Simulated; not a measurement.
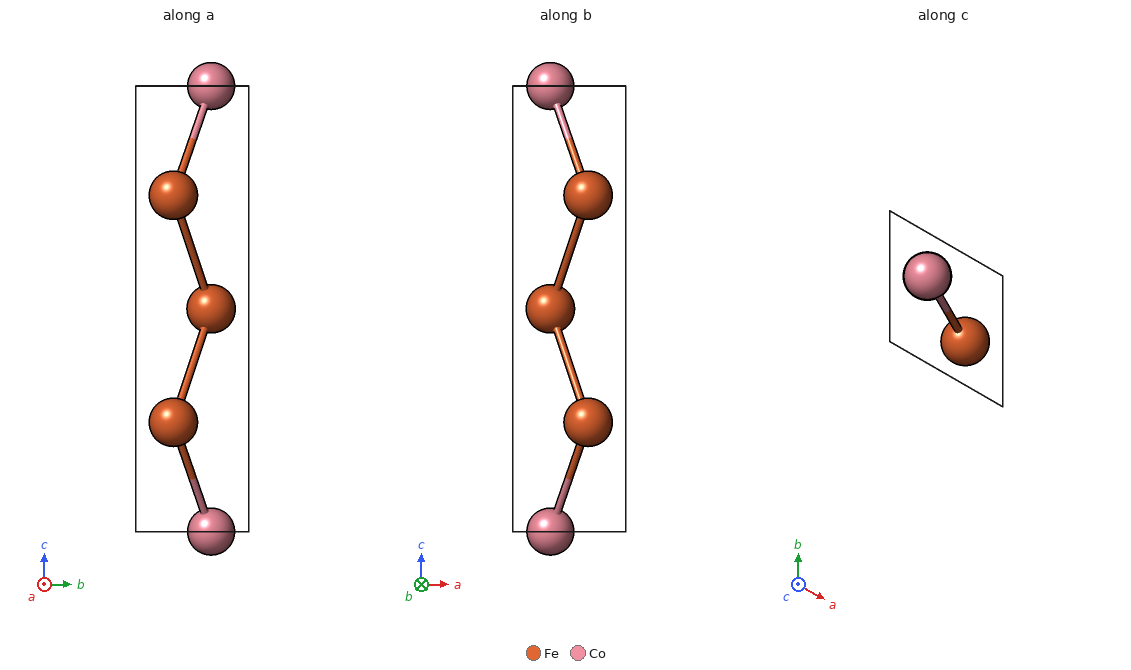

Crystal structure, ball-and-stick style, seen along the a axis, along the b axis and along the c axis. Atoms at the boundary of the conventional unit cell (the box) are drawn once for each face, edge or corner they touch.

Lattice parameters: a = 2.5120 Å, b = 2.5120 Å, c = 8.5589 Å, α = 90.000°, β = 90.000°, γ = 120.000°.

Question: Turn the picture into a CIF in P1 with every atom of the cell, with free fractional coordinates to two decimals.

Answer:
```cif
data_structure
_symmetry_space_group_name_H-M 'P 1'
_symmetry_Int_Tables_number 1
_cell_length_a 2.5120
_cell_length_b 2.5120
_cell_length_c 8.5589
_cell_angle_alpha 90.000
_cell_angle_beta 90.000
_cell_angle_gamma 120.000
_cell_volume 46.77
loop_
_atom_site_label
_atom_site_type_symbol
_atom_site_fract_x
_atom_site_fract_y
_atom_site_fract_z
_atom_site_occupancy
Fe1 Fe 0.3333 0.6667 0.50 1
Fe2 Fe 0.6667 0.3333 0.25 1
Fe3 Fe 0.6667 0.3333 0.75 1
Co1 Co 0.3333 0.6667 0.00 1
```

Source of the structure: a structure type filled with these elements by a generator (whether the compound takes this form wasn't checked). This is the structure after a relaxation with DFT PBE, scalar-relativistic, plane waves, PAW.

Run time: the PBE cell relaxation behind this (4 atoms in its input) took 8.1 min of wall time on 4 threads of Intel Xeon at 2.5 GHz (Skylake/Cascade Lake), with a peak memory of 1.1 GiB. The command was `dft run input.yaml --threads 4 --pin off --max-ram 8192MiB --backend cpu --events-out ev --progress --plain --runs-dir out`. The host was shared, and the program was a development build.
